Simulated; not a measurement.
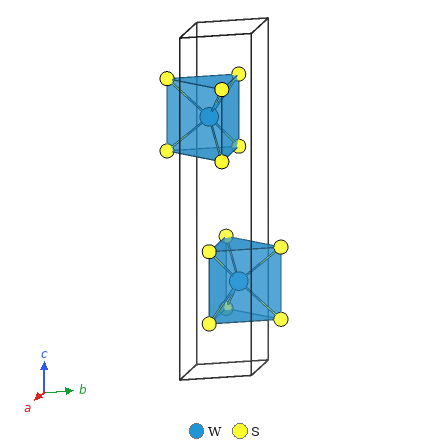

System: WS₂, space group P6_3/mmc (No. 194) (cell built by us, not taken from a database). The picture shows the conventional cell.

Input of the run:
```
crystal:
  lattice:
    - [3.1877286641, 0.0, 0.0]
    - [-1.5938643321, 2.7606540035, 0.0]
    - [0.0, 0.0, 14.8801620798]
  atoms:
    - { symbol: W, position: [0.3333333333, 0.6666666667, 0.2499910108] }
    - { symbol: W, position: [0.6666666667, 0.3333333333, 0.7500089892] }
    - { symbol: S, position: [0.3333333333, 0.6666666667, 0.644424987] }
    - { symbol: S, position: [0.6666666667, 0.3333333333, 0.1444074542] }
    - { symbol: S, position: [0.3333333333, 0.6666666667, 0.8555925458] }
    - { symbol: S, position: [0.6666666667, 0.3333333333, 0.355575013] }
basis:
  ecutwfc: 420
kpoints:
  mp_grid: { grid: [12, 12, 2] }
hamiltonian:
  xc: pbe
scf:
  occupations: { method: fixed }
output:
  eigenvalues: true
phonons:
  method: dfpt
  dielectric: true
  rigid_motions: translations
  eigenvectors: true
```

Command:
```bash
dft run input.yaml --threads 1 --pin off --max-ram 2560MiB --backend cpu --events-out ev --progress --plain --runs-dir out
```

How it was computed, with an electronic-structure code: optical phonons of an insulator on the approach to the zone centre along x, y and z with the field of polar modes, imaginary frequencies are negative, field response on a mesh refined by the program; plane waves with PAW datasets. Level: PBE, no spin polarisation.

```csv
setting,value
wave cutoff,420 eV
k mesh,12×12×2
occupations,fixed
pressure,0 GPa
```

Predict the polar optical modes, transverse and longitudinal, for each direction of approach to the zone centre.

Along x the polar lines lie at 344.2, 344.7, 425.4 cm⁻¹; along y the polar lines lie at 344.2, 344.7, 425.4 cm⁻¹; along z the polar lines lie at 344.2, 425.6 cm⁻¹ (lines above 2 % of the strongest).

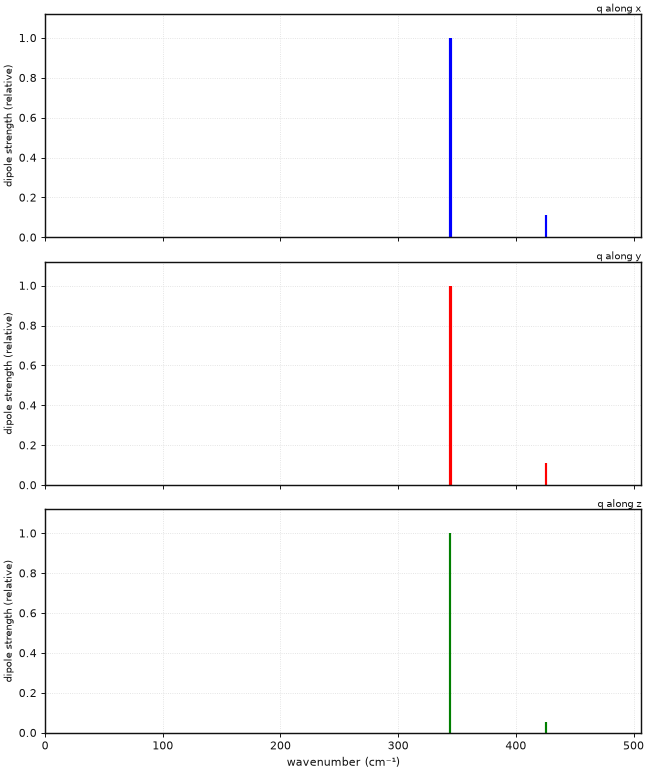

Each panel is scaled to its strongest line.

Caveats: structure snapped to symmetry.

Time and hardware: the PBE phonon run behind this took 11 min (wall time) on one thread of Intel Xeon at 2.5 GHz (Skylake/Cascade Lake), with a peak memory of 1.7 GiB. The host was shared with other jobs. The program was a development build.
